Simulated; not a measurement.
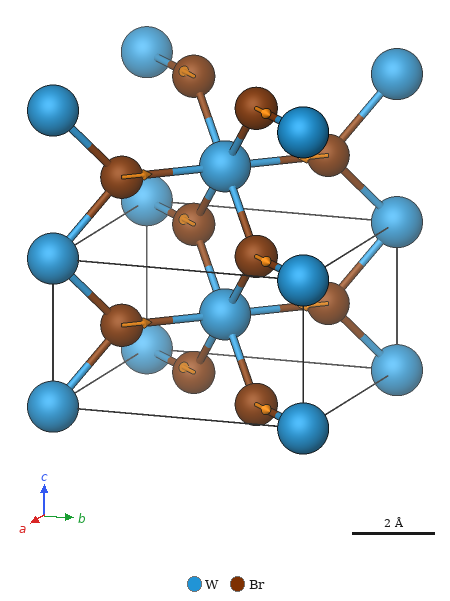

This is a relaxation of solid WBr2 (a generated structure, set up in P4_2/mnm). The starting structure is drawn; orange arrows show the displacements (the part carried along by the change of the cell is left out), 5 times their true length.

A ball-and-stick model of the cell of the calculation, repeated 1 × 1 × 2 with one cell outlined, seen slightly off an axis.

The start is a swapped structure.

Level of theory: DFT, PAW plane waves, PBEsol.

Input
```yaml
crystal:
  lattice:
    - [6.57745679, 0.0, 0.0]
    - [0.0, 6.57745679, 0.0]
    - [0.0, 0.0, 3.7488792]
  atoms:
    - { symbol: W, position: [0.0, 0.0, 0.0] }
    - { symbol: W, position: [0.5, 0.5, 0.5] }
    - { symbol: Br, position: [0.3, 0.3, 0.0] }
    - { symbol: Br, position: [0.2, 0.8, 0.5] }
    - { symbol: Br, position: [0.7, 0.7, 0.0] }
    - { symbol: Br, position: [0.8, 0.2, 0.5] }
  symmetry: { tolerance: 0.0003 }
kpoints:
  mp_grid: { grid: [5, 5, 9], shift: [0, 0, 0] }
magnetization:
  spin_polarized: false
scf:
  occupations: { method: fermi_dirac, width: 0.0207 }
  lower_state_search: "off"
hamiltonian:
  pseudopotentials: { kind: paw }
  xc: pbesol
basis:
  ecutwfc: 420
  fft_grid_basis: typed
relax:
  max_steps: 40
  cell: { p_target: 0.0 }
  f_tol: 0.03
output:
  forces: true
  stress: true
  eigenvalues: true
  bader: true
  populations: true
  elf: true
  write_potential: true
  volumetric_format: npy
  dos:
    e_range: [-12, 8]
    de: 0.05
    projected: { site_lists: { Br: [Br], W: [W] } }
checkpoint:
  read: saved_state
```

Launched with:
```bash
dft run input.yaml --threads 2 --pin off --max-ram 3584MiB --backend cpu --events-out ev --progress --plain --runs-dir out
```

Q: Which element moves most?

A: Bromine: up to 0.17 Å, against 0.00 Å for tungsten.

Q: Describe the change and its energy.

A: The energy falls by 231 meV per atom in 5 accepted moves (6 points after the start). The largest force component goes from 0.2 to 0.00031 eV/Å. The pressure goes from −10.48 to 0.00 GPa. The SCF was repeated once at an unchanged geometry on a basis and grid sized afresh for the cell, which shifted the energy by 0.6 meV per atom at most. The largest moves relative to the cell, 0.17 Å, are those of Br3, Br4, Br5 and Br6. Br3 goes along [−1 −1 0]. W stays in place. Cell: a = b 6.577 → 6.331 Å (−3.7 %), c 3.749 → 3.315 Å (−11.6 %). Volume −18.1 %. Some distances before and after: Br3–Br3 3.749 → 3.315 Å, W1–Br3 2.791 → 2.519 Å, W1–Br4 2.641 → 2.565 Å. Among the angles between lasting bonds that change: W2–Br3–W2 90.4° → 80.5°, Br4–W1–Br6 89.6° → 99.5°, Br4–W1–Br4 90.4° → 80.5°. The space group stays P4_2/mnm (No. 136).

Timing: the run behind this (6 atoms in its input) needed 58 s of wall time on 2 threads of Arm Neoverse V2. The host was shared, and the program was a development build.
